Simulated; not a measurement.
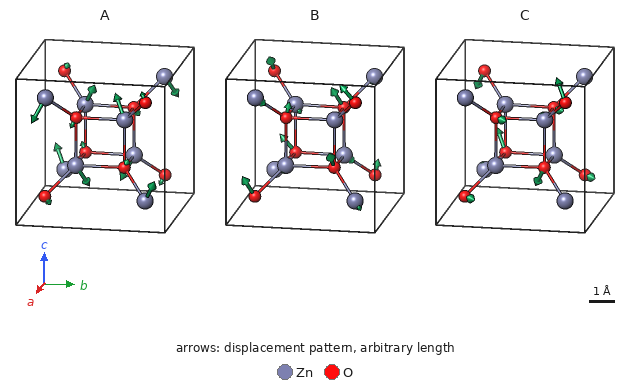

Modes of solid ZnO (a generated structure), space group I-43m (No. 217), at the zone centre (one member of each degenerate set). The green arrows give the relative displacements of the atoms. Style: ball-and-stick. Shown: the conventional cell (2 times the calculation's cell), slightly off an axis. Lengths and directions refer to the drawn axes.

Level of theory: DFT PBE, scalar-relativistic, plane waves, PAW.

Frequencies are those without the non-analytic (LO–TO) term.

Give the symmetry species and the selection rules of each.

Answer. A is E, Raman-active by symmetry (122 cm⁻¹). B is T₂, infrared- and Raman-active by symmetry (370 cm⁻¹). C is T₁, silent by symmetry (neither infrared- nor Raman-active) (336 cm⁻¹).

Time and hardware: the PBE phonon run behind this needed 5.5 min (wall time) on one thread of Arm Neoverse V2, with a peak memory of 1.7 GiB. The host was shared with other jobs. The program was a development build.
